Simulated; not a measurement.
Input file:

```
crystal:
  lattice:
    - [3.7467262911, 0.0, 0.0]
    - [0.0, 3.7467262911, 0.0]
    - [0.0, 0.0, 5.2999953504]
  atoms:
    - { symbol: Al, position: [0.0, 0.0, 0.0] }
    - { symbol: As, position: [0.0, 0.0, 0.5] }
    - { symbol: Ga, position: [0.5, 0.5, 0.5] }
    - { symbol: As, position: [0.5, 0.5, 0.0] }
kpoints:
  mp_grid: { grid: [8, 8, 6] }
  band_path:
    path:
      - [[0.0, 0.0, 0.0], [-6.771369987073e-51, 0.5, 0.0], [0.5, 0.5, 0.0], [0.0, 0.0, 0.0], [0.0, 0.0, 0.5], [-6.771369987073e-51, 0.5, 0.5], [0.5, 0.5, 0.5], [0.0, 0.0, 0.5]]
      - [[-6.771369987073e-51, 0.5, 0.0], [-6.771369987073e-51, 0.5, 0.5]]
      - [[0.5, 0.5, 0.0], [0.5, 0.5, 0.5]]
    npoints: 10
hamiltonian:
  xc: pbe
scf:
  occupations: { method: fermi_dirac, width: 0.02 }
  n_extra_bands: 5
output:
  forces: true
  stress: true
  eigenvalues: true
  write_density: true
  write_potential: true
  elf: true
  volumetric_format: npy
```

Launched as:

```sh
dft run input.yaml --threads 2 --pin off --max-ram 2211MiB --backend cpu --events-out ev --progress --plain --runs-dir out
```

Below, planes, directions and counts refer to the conventional cell (a = 3.75 Å, b = 3.75 Å, c = 5.30 Å, α = 90.00°, β = 90.00°, γ = 90.00°).

Space group P4/mmm; started from the ordered alloy on rocksalt lattice prototype, which need not be the ambient phase; computed pressure about 2 GPa in this cell.

The calculation used an electronic-structure code, DFT, PBE, plane waves, PAW.

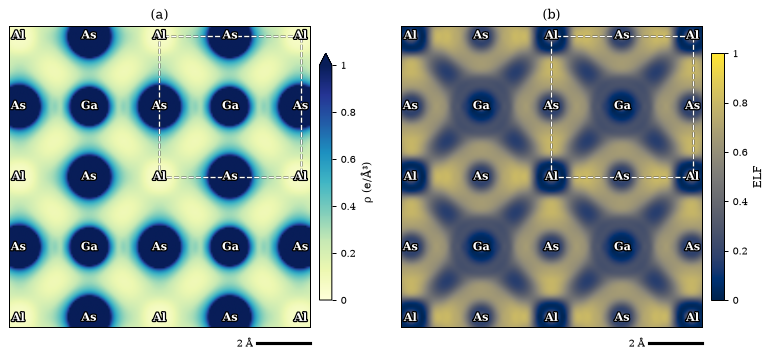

AlGaAs2. (a) valence pseudo-density; (b) ELF on the (11̄0) plane of the conventional cell.

In a PAW calculation such maps are meaningful between the atoms, not at the nuclei.

Read the bonding off the picture.

Answer. The section cuts through Al, As and Ga sites.
Al–As (2.65 Å): ρ is about 0.33 e/Å³ halfway; the ELF peaks at about 0.80 between the atoms.
Ga–As (2.65 Å): ρ at the midpoint is about 0.33 e/Å³; the ELF is about 0.60 at the midpoint.
Between the atoms the lowest density in this plane is 0.11 e/Å³.

Cost: the PBE band structure behind this (4 atoms in its input) took 7.2 s (wall time) on 2 threads of Arm Neoverse V1. The host was shared, and the program was a development build.
